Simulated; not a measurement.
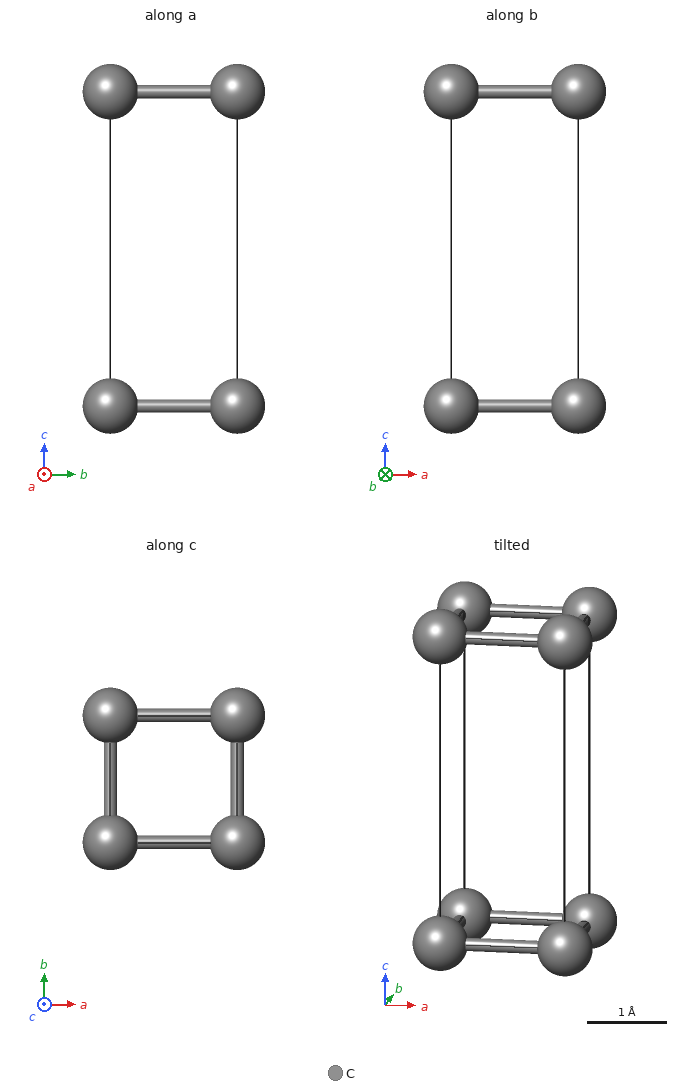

A ball-and-stick rendering, viewed along the a axis, along the b axis, along the c axis and slightly off an axis. Lines trace the edges of the conventional unit cell.

Lattice parameters: a = 1.625 Å, b = 1.625 Å, c = 4.022 Å, α = 90.00°, β = 90.00°, γ = 90.00°.

> Turn the picture into a table of Wyckoff sites.

Space group P4/mmm (No. 123).
```tsv
atom	site	x	y	z
C	1a	0.0000	0.0000	0.0000
```

The initial geometry was a random cell made by a generator, so it need not be a real form of the element. This is the structure after a relaxation with DFT PBE, scalar-relativistic, plane waves, PAW.

Time and hardware: the PBE cell relaxation behind this took 3.7 min of wall time on one thread of Intel Xeon at 2.5 GHz (Skylake/Cascade Lake). Shared host; development build.
